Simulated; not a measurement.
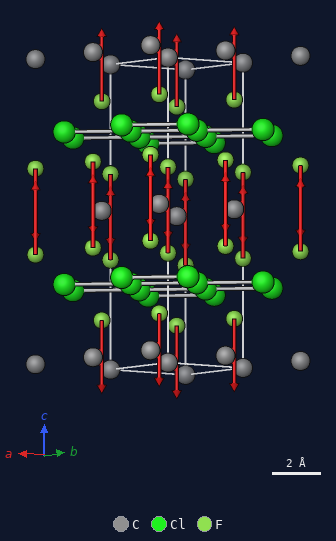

A relaxation of a crystal of CCl2F2 (built on the BaCu2S2-139 type type). The starting structure is drawn; red arrows show the displacements (the part carried along by the change of the cell is left out), 3 times their true length.

A ball-and-stick model of the conventional cell (2 times the calculation's cell), repeated 2 × 2 × 1 with one cell outlined, seen from a free direction. Lengths and directions refer to the drawn axes.

Theory: DFT, PBEsol, plane waves, PAW. Settings: plane-wave cutoff 420 eV; k-point mesh 8 × 8 × 8; occupations fermi dirac; smearing width 0.03 eV; no spin polarisation; cell and atoms relaxed; force threshold 0.01 eV/Å; at most 120 steps.

Question: What did the optimiser do to the structure, and how much energy did it gain?

Answer: The largest moves relative to the cell, 1.03 Å, are those of F atoms. C and Cl stay in place. The drawn cell changes as follows: a = b 3.951 → 3.252 Å (−17.7 %), c 12.811 → 15.518 Å (+21.1 %); the volume changes by −17.9 %. Some distances before and after: Cl–Cl 2.794 → 2.300 Å. The space group stays I4/mmm (No. 139). Over 16 accepted moves (20 points after the start) the energy falls by 704 meV per atom. Largest force component: 1.4 eV/Å at the start, 0.00022 eV/Å at the end. The pressure goes from −2.14 to 0.02 GPa. The SCF was repeated 4 times at an unchanged geometry on a basis and grid sized afresh for the cell, which shifted the energy by 9.5 meV per atom at most. The run took 73 s on 2 threads of Arm Neoverse V1, on a shared host, peak memory 0.42 GiB.

Limits of the set-up: without a dispersion correction the spacing of layers or molecules that only dispersion holds together is unreliable.
